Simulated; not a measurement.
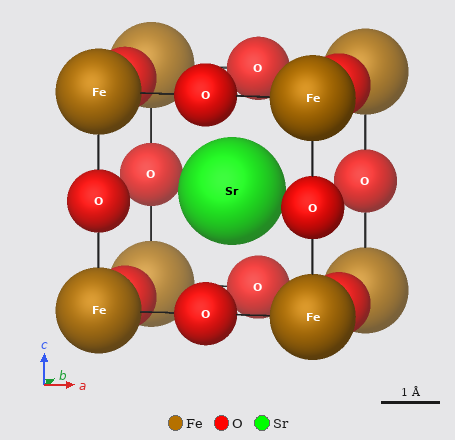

A spheres-only picture of a crystal structure, seen slightly off an axis. Lines trace the edges of the simulation cell.

```
CELL_PARAMETERS angstrom
3.82308 0.00000 0.00000
0.00000 3.82308 0.00000
0.00000 0.00000 3.82308
ATOMIC_POSITIONS crystal
Fe 0.00000 0.00000 0.00000
O 0.50000 0.00000 0.00000
O 0.00000 0.50000 0.00000
O 0.00000 0.00000 0.50000
Sr 0.50000 0.50000 0.50000
```

Results below were computed with DFT, PAW plane waves, PBE; the settings were E_cut = 420 eV, a 6×6×6 k-point grid, Gaussian smearing of 0.044 eV, collinear spins. The state is ferromagnetic.

What charge does Bader's analysis assign to each element?

Sr +1.59 e; Fe +1.74 e; O -1.11 e.

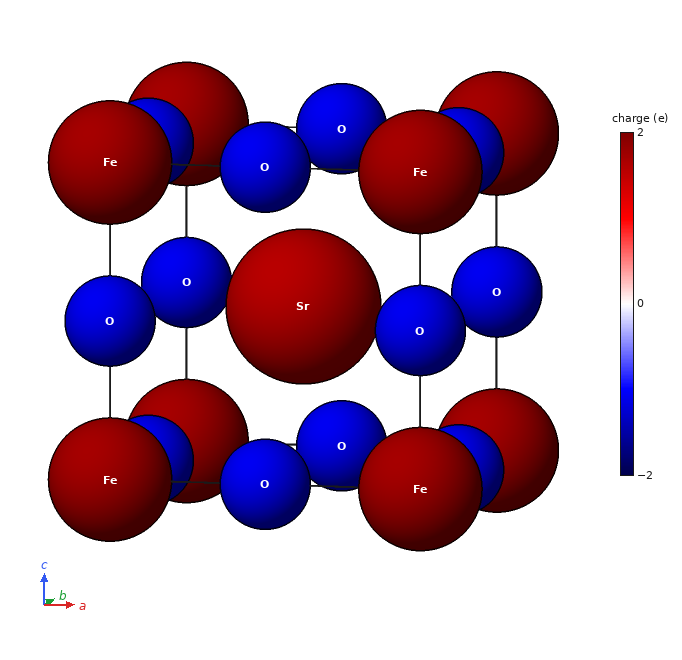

The atoms coloured by those charges.

The geometry is that of a generated cell, made by putting these elements into a known structure type (the compound may or may not exist in this form), without relaxation. A calculation with the program used it as input.

The run behind this (5 atoms in its input) took 35 s on one thread (processor not recorded). The program was a development build.
